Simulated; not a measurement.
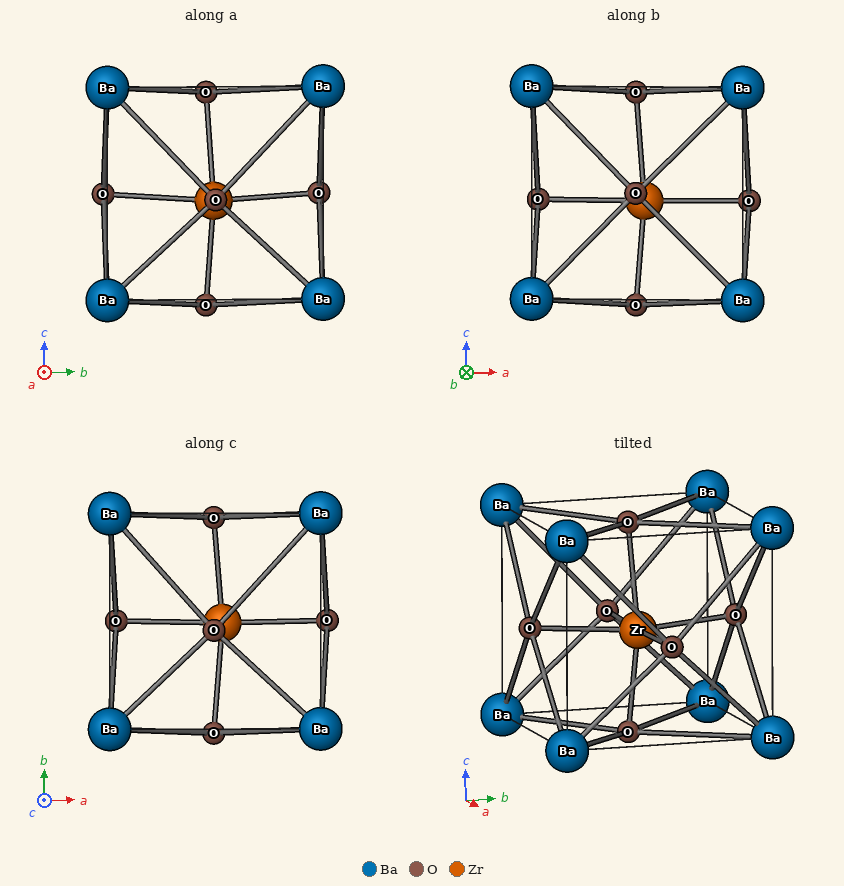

View along the a axis, along the b axis, along the c axis and slightly off an axis, drawn as a ball-and-stick model. The box is the unit cell; atoms on or close to its faces, edges and corners are drawn wherever they repeat.

Lattice parameters: a = 4.113 Å, b = 4.203 Å, c = 4.146 Å, α = 89.61°, β = 90.42°, γ = 89.86°. Put a along x and b in the xy plane.

**From the views, write a POSCAR file, with free fractional coordinates to two decimals.**

```
Ba O Zr
1.0
     4.113    0.000    0.000
     0.010    4.203    0.000
    -0.031    0.028    4.146
Ba O Zr
1 3 1
Direct
  0.00 0.00 0.00
  0.03 0.50 0.47
  0.49 0.46 0.98
  0.49 0.98 0.50
  0.53 0.49 0.47
```

The structure is a generated cell, made by putting these elements into a known structure type (the compound may or may not exist in this form), with the atoms shaken; no relaxation was done. The program was used for an electronic-structure calculation on it.

At this level of theory the cell isn't at rest (compressed, at 6 GPa and force components up to 1.2 eV/Å), so its distances can differ from those at equilibrium, the more so the softer the solid.

Cost: the run behind this (5 atoms in its input) took 13 s (wall time) on one thread (processor not recorded). The program was a development build.
